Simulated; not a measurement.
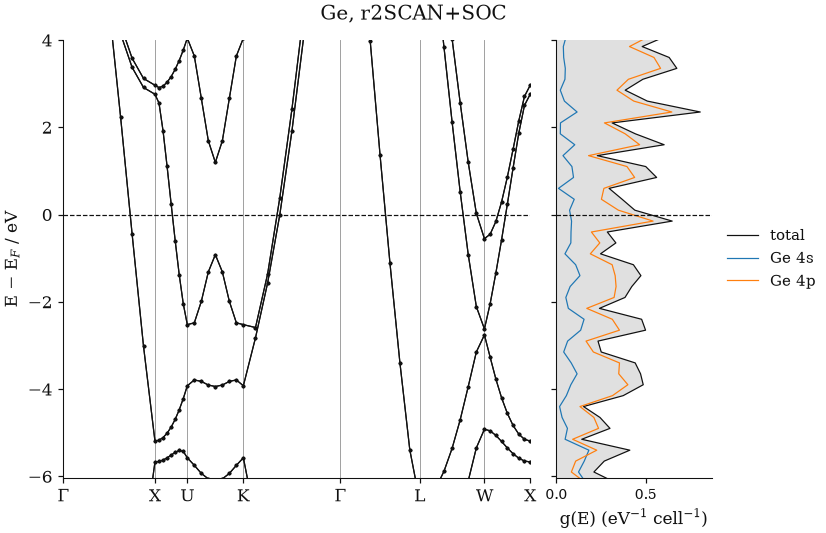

Band structure and density of states. Energies are counted from the Fermi level. The path runs straight from each named point to the next. The partial curves are projected on Löwdin-orthogonalised atomic shells.

Q: What lattice type does the k path imply?

A: A face-centred cubic lattice: the path Γ–X–U–K–Γ–L–W–X runs through the special points of its Brillouin zone.

Structure: Ge, space group Fm-3m (No. 225), 1 atom in the cell, a structure borrowed from another compound.

Method: DFT with r2SCAN, PAW plane waves, spin-orbit coupling, 14×14×14 k mesh, Fermi-Dirac smearing of 0.1 eV.

Q: Metal, semiconductor or insulator?

A: A metal: 6 spinor bands cross the Fermi level along this path (the two partners of a degenerate pair count as two).

The structure was built from a prototype or by substitution, so it need not be a known phase. The cell is at 8 GPa in this functional.

Timing: the run behind this needed 11 s (wall time) on 2 threads (processor not recorded). The program was a development build.
